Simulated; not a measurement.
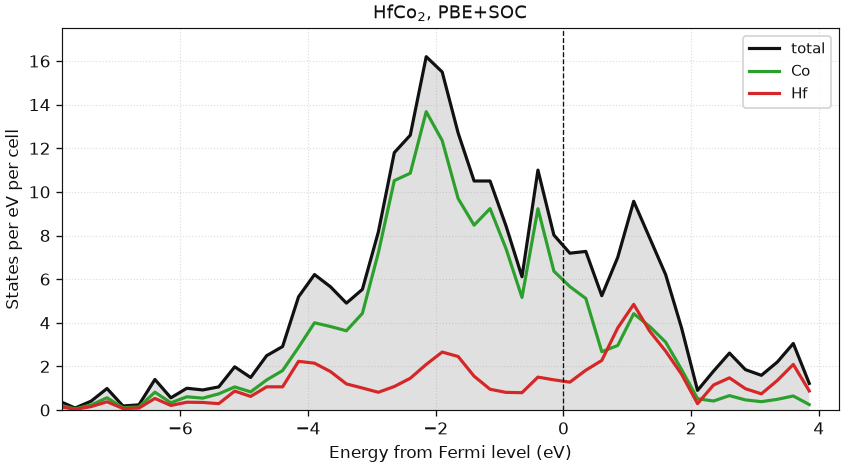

Density of states of HfCo₂, space group Fd-3m, 6 atoms in the cell, a structure borrowed from another compound. Level of theory: DFT with PBE, PAW plane waves, spin-orbit coupling, 6×6×6 k mesh, 420 eV cutoff. Energies are counted from the Fermi level. The partial curves are projected on Löwdin-orthogonalised atomic shells.

It is a metal. The density of states at the Fermi level is about 7.6 per eV and cell (mean within 0.25 eV), or 1.3 per atom. By projected weight, the states within 0.3 eV of the Fermi level are Co (80 %) and Hf (20 %). The tallest peak in the window is at −2.2 eV; by projected weight it is Co (85 %) and Hf (15 %).

The run is magnetic, with a net spin moment of 2.7 μB a cell, so time reversal doesn't pair the spinor levels. The structure was built from a prototype or by substitution, so it need not be a known phase. Some starting moments didn't survive the run. The cell is at −6 GPa in this functional.

The run behind this (6 atoms in its input) took 15 min on 2 threads (processor not recorded). The program was a development build.
